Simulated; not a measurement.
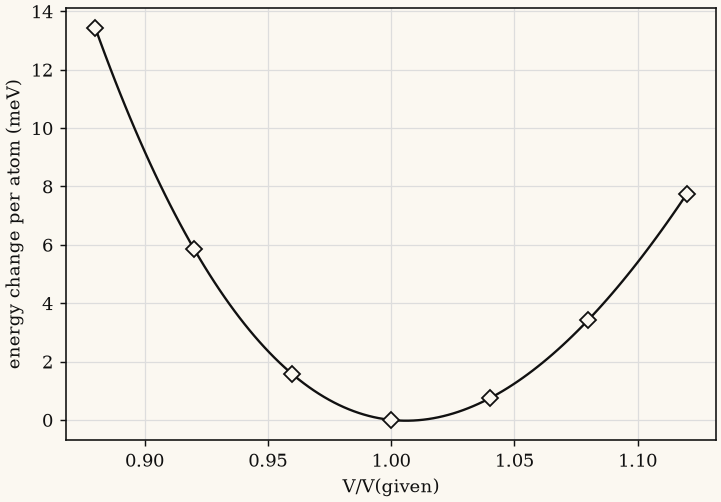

The plot gives the computed energy change per atom against V/V(given).

How it was computed, with an electronic-structure code: plane-wave DFT, scalar-relativistic PAW made under PBE with cores redone for the functional, no dispersion; the given relaxed cell is scaled uniformly, energy at zero smearing counts from the unscaled cell, pressure at the given Fermi-Dirac smearing is positive in compression. Level: r2SCAN, no spin polarisation.

For which of these solids was it computed?
A. Cs, P6_3/mmc (No. 194), 124.0 Å³/atom
B. Sc, Fd-3m (No. 227), 32.1 Å³/atom
C. Yb, P6_3/mmc (No. 194), 35.1 Å³/atom

A, Cs: energy change per atom from 0.00 meV to 13.44 meV, V0 124.8 Å³/atom, B0 1.82 GPa. The others give: Sc, energy change per atom from 0.00 meV to 20.70 meV, V0 31.53 Å³/atom, B0 12.7 GPa; Yb, energy change per atom from 0.00 meV to 31.08 meV, V0 34.88 Å³/atom, B0 18.6 GPa.

Time and hardware: 21 timed runs behind this (r2SCAN equation of state; inputs of 2 to 4 atoms) took 11 to 75 s of wall time each (median 53 s), on one thread of Intel Xeon Platinum 8259CL (Skylake/Cascade Lake). The hosts were shared, so the times are rough. The program was a development build.
